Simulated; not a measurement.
System: rutile-type SiO₂, space group P4_2/mnm, 6 atoms in the cell, relaxed with r2SCAN.

```cif
data_structure
_symmetry_space_group_name_H-M 'P4_2/mnm'
_symmetry_Int_Tables_number 136
_cell_length_a 4.1852
_cell_length_b 4.1852
_cell_length_c 2.6688
_cell_angle_alpha 90.000
_cell_angle_beta 90.000
_cell_angle_gamma 90.000
_cell_volume 46.75
loop_
_atom_site_label
_atom_site_type_symbol
_atom_site_symmetry_multiplicity
_atom_site_Wyckoff_symbol
_atom_site_fract_x
_atom_site_fract_y
_atom_site_fract_z
_atom_site_occupancy
Si1 Si 2 a 0.00000 0.00000 0.00000 1
O1 O 4 f 0.30610 0.30610 0.00000 1
```

Level of theory: PBE, built-in PAW set, no spin polarisation, no spin-orbit coupling, 6×6×10 k mesh, 420 eV cutoff, Fermi-Dirac smearing of 0.02 eV.

Predict the main features of the band structure. The path is Γ–X–M–Γ–Z–R–A–Z|X–R|M–A.

An insulator. The gap along this path is 5.56 eV and direct: both edges lie at Γ. The top valence level at Γ is a single band, not degenerate (spin aside). The direct gaps are 8.78 eV at X, 5.56 eV at Γ and 8.71 eV at A.

LDA, GGA and most meta-GGA functionals understate gaps. The cell is at 10 GPa in this functional. The usual form of SiO2 is α-quartz.

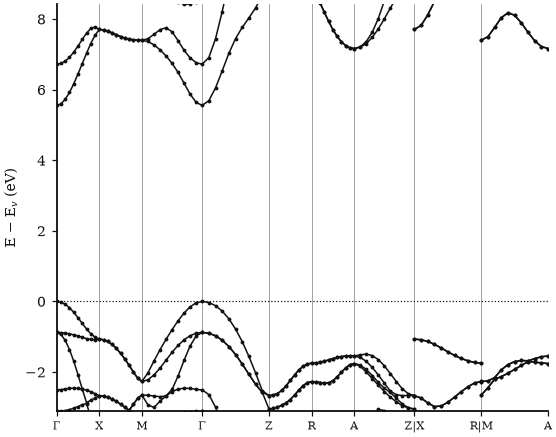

Band structure. Energies are counted from the top of the valence band.

Run time: the PBE band structure behind this (6 atoms in its input) took 2.5 s (wall time) on 2 threads of AMD EPYC 7R13 (Zen 3), with a peak memory of 0.47 GiB. The command was `dft run input.yaml --threads 2 --pin off --max-ram 29491MiB --backend cpu --events-out ev --progress --plain --runs-dir out`. The host was shared, so the time is rough. The program was a development build.
